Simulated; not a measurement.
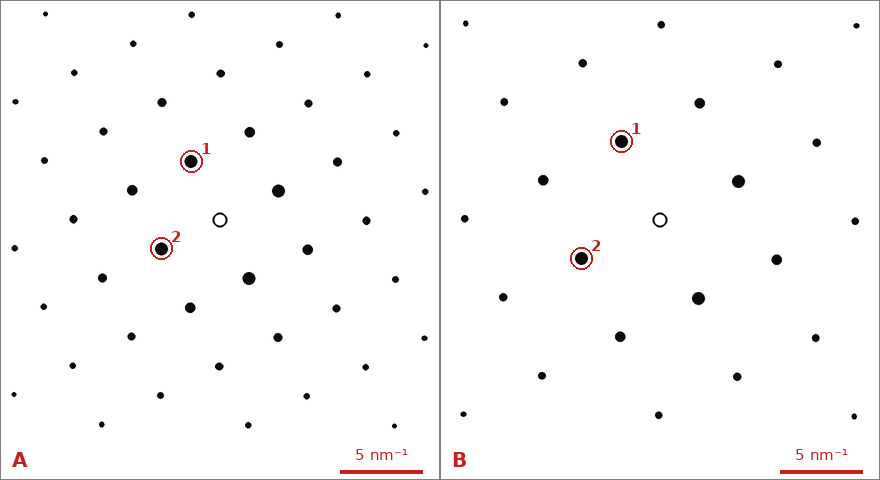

Kinematic electron diffraction patterns (300 kV, B = 0.5 Å², same scale) along [110] of the run's own cell, for the start and the end of one relaxation of SiTe2 with DFT PBE, scalar-relativistic, plane waves, PAW. k mesh 10×10×10. The start is a generated model structure, and the relaxation ends in the nearest stationary point of its symmetry, not necessarily the ground state. Spot 1 is -1 1 -1 and spot 2 is -1 1 1 in both.

Start structure:

```
Si Te
1.0
    -2.48874    2.48874    8.65329
     2.48874   -2.48874    8.65329
     2.48874    2.48874   -8.65329
Si Te
2 4
Direct
  0.00000 0.00000 0.00000
  0.75000 0.25000 0.50000
  0.41650 0.41650 0.00000
  0.16650 0.66650 0.50000
  0.33350 0.83350 0.50000
  0.58350 0.58350 0.00000
```

Which pattern belongs to the start structure, and which to the relaxed one?

Answer. A is the start: its cell gives d(1) = 2.489 Å, d(2) = 2.489 Å and an angle of 90.0°. B is the relaxed structure, with d(1) = 1.866 Å (-25.0 %), d(2) = 1.866 Å (-25.0 %) and 90.0°.

What did the relaxation do to the structure and the energy?

Answer. The volume changed by -24.7 % to 26.89 Å³ an atom; with the mean shift removed, the atoms moved by up to 0.35 Å relative to the cell; the space group stayed I4_1/amd (No. 141); the free energy fell by 730 meV an atom. Relaxed cell: a = 11.882 Å, b = 11.882 Å, c = 11.882 Å, α = 161.93°, β = 161.93°, γ = 25.66°.

Run time: the PBE cell relaxation behind this (6 atoms in its input) took 11 min of wall time on one thread of Arm Neoverse V2, with a peak memory of 0.9 GiB. The command was `dft run input.yaml --threads 1 --pin off --max-ram 2560MiB --backend cpu --events-out ev --progress --plain --runs-dir out`. The host was shared, and the program was a development build.
